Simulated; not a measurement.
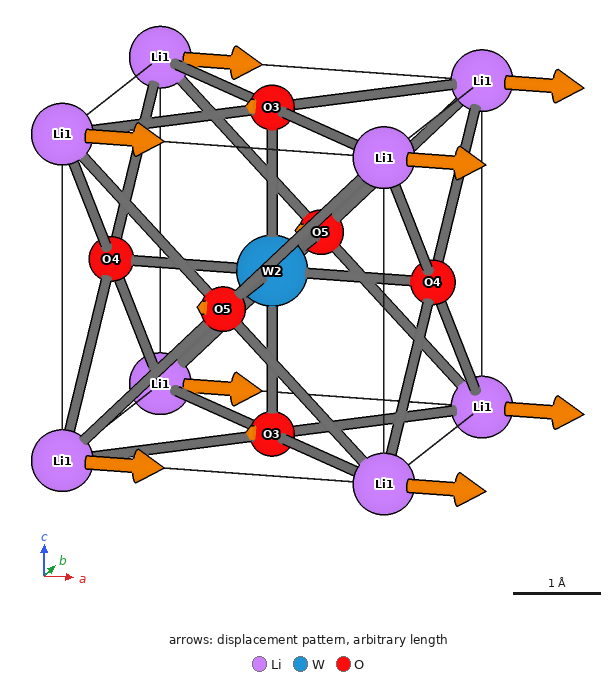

One vibrational mode of a crystal of LiWO$_{3}$ (a generated structure) at the zone centre. The orange arrows give the relative displacements of the atoms. The picture is a ball-and-stick view of the cell of the calculation, seen slightly off an axis.

Method: DFT PBE, scalar-relativistic, plane waves, PAW. Set-up: plane-wave cutoff 420 eV; k-point mesh 10 × 10 × 10; occupations fermi dirac; smearing width 0.15 eV; no spin polarisation.

The frequencies depend somewhat on the k-mesh and the smearing.

Give the symmetry, activity and frequency of this mode.

Answer. This is the T₁u mode (triply degenerate; one member of the set is drawn) at 190i cm⁻¹, the lowest optical level, infrared-active by symmetry. The W atoms hardly move; the Li sublattice moves against the O sublattice, along a; the kinetic energy is shared as Li 93 %, O 6 %, W 1 %. In this calculation the crystal has no gap, so free carriers would screen its infrared response. The frequency is imaginary, so the structure is unstable against this distortion. Freezing in the drawn pattern lowers the space group from Pm-3m to P4mm (No. 99).

Limits of the set-up: an odd number of electrons was run without spin polarisation, which fails if the electron would localise.

The PBE phonon run behind this took 2.2 min of wall time on one thread (processor not recorded). The program was a development build.
